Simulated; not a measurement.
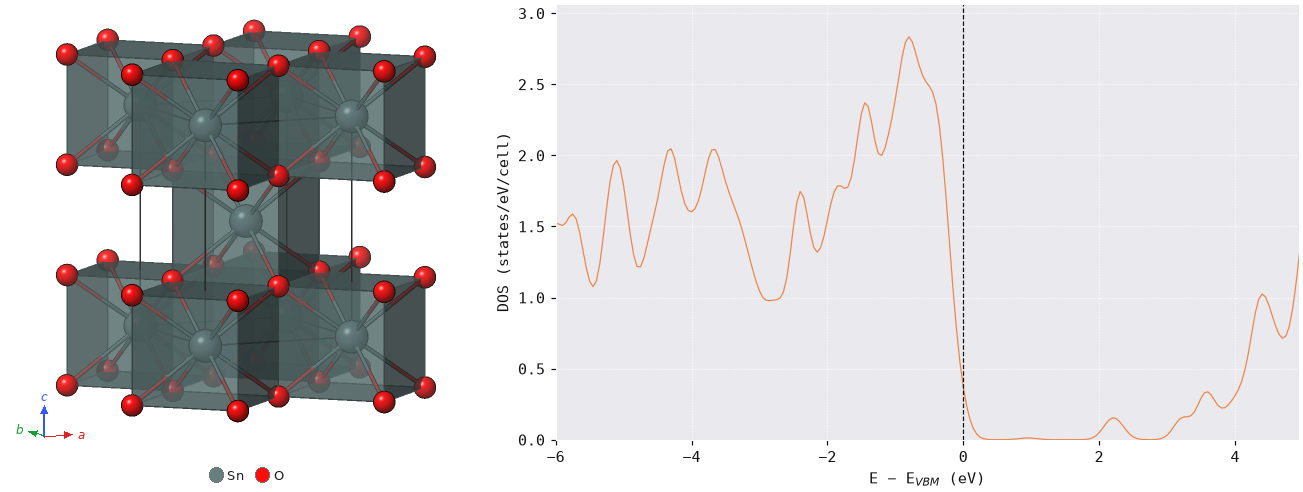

Density of states, beside the structure. Energies are counted from the top of the valence band. The curve is built from the levels of the k mesh with Gaussians 0.3 eV wide, which also blur the band edges.

Calculation on SnO2, space group I4/mmm (No. 139), 3 atoms in the cell, fluorite type, uniaxial (z) strain −1.7%.

Method: DFT, r2SCAN, plane waves, PAW, no spin polarisation, 8×8×8 k mesh.

### Metal or insulator, going by the density of states?

There is a gap; over the k points computed it is 0.95 eV (indirect; the smallest direct gap is 2.27 eV).

Run time: the r2SCAN single point behind this (3 atoms in its input) took 1.4 s of wall time on 4 threads (processor not recorded). The program was a development build.
